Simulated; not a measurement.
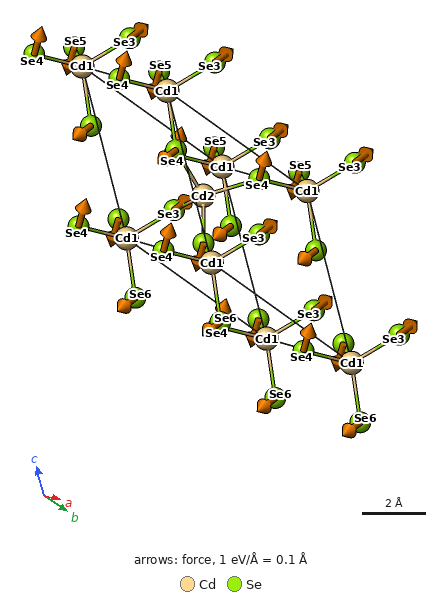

Starting geometry of solid CdSe2 (built on the SiO2-122 type type) with the computed forces as orange arrows. Style: ball-and-stick. Shown: the cell of the calculation, slightly off an axis.

Computed with DFT, PBEsol, plane waves, PAW.

Input
```yaml
crystal:
  lattice:
    - [-2.96309315, 2.96309315, 4.37255727]
    - [2.96309315, -2.96309315, 4.37255727]
    - [2.96309315, 2.96309315, -4.37255727]
  atoms:
    - { symbol: Cd, position: [0.0, 0.0, 0.0] }
    - { symbol: Cd, position: [0.75, 0.25, 0.5] }
    - { symbol: Se, position: [0.375, 0.22178613, 0.34678613] }
    - { symbol: Se, position: [0.97178613, 0.625, 0.84678613] }
    - { symbol: Se, position: [0.77821387, 0.125, 0.15321387] }
    - { symbol: Se, position: [0.875, 0.02821387, 0.65321387] }
kpoints:
  mp_grid: { grid: [6, 6, 6] }
hamiltonian:
  xc: pbesol
scf:
  occupations: { method: fermi_dirac, width: 0.03 }
relax:
  f_tol: 0.01
  cell: {}
  max_steps: 120
```

Launched with:
```bash
dft run input.yaml --threads 2 --pin off --max-ram 2211MiB --backend cpu --events-out ev --progress --plain --runs-dir out
```

Question: What follows when this structure is relaxed?

Answer: It isn't relaxed: the largest force vector, on Se atoms, is 11.51 eV/Å. The atoms end up moving mostly along the starting forces (cosine between the two patterns 1.00). The largest moves relative to the cell, 1.56 Å, are those of Se3, Se4, Se5 and Se6. Se4 goes along [1 0 1]. Cd stays in place. Cell: a = b = c 6.056 → 5.715 Å (−5.6 %), α 121.4° → 121.0°, β 121.4° → 121.0°, γ 87.6° → 88.2°. Volume −15.4 %. Some distances before and after: Se3–Se6 5.623 → 3.149 Å, Se3–Se6 (another image) 3.177 → 5.064 Å, Se3–Se4 4.538 → 3.028 Å, Se3–Se4 (another image) 3.135 → 4.127 Å. Bond angles that change, for instance: Cd1–Se3–Cd2 145.4° → 79.2°, Se3–Cd1–Se6 110.9° → 135.9°, Se3–Cd1–Se4 108.7° → 98.1°. The space group stays I-42d (No. 122). After 12 accepted moves (15 points after the start) the energy has fallen by 5488 meV per atom. The largest force component goes from 12 to 0.00055 eV/Å. The pressure goes from 101.84 to 0.00 GPa. The line search rejected the trial step at point 10 of the run, counted from 0. The SCF was repeated twice at an unchanged geometry on a basis and grid sized afresh for the cell, which shifted the energy by 0.6 meV per atom at most.

Timing: the PBEsol relaxation behind this (6 atoms in its input) needed 5.1 min of wall time on 2 threads of Intel Xeon at 2.5 GHz (Skylake/Cascade Lake), with a peak memory of 0.6 GiB. The host was shared with other jobs. The program was a development build.
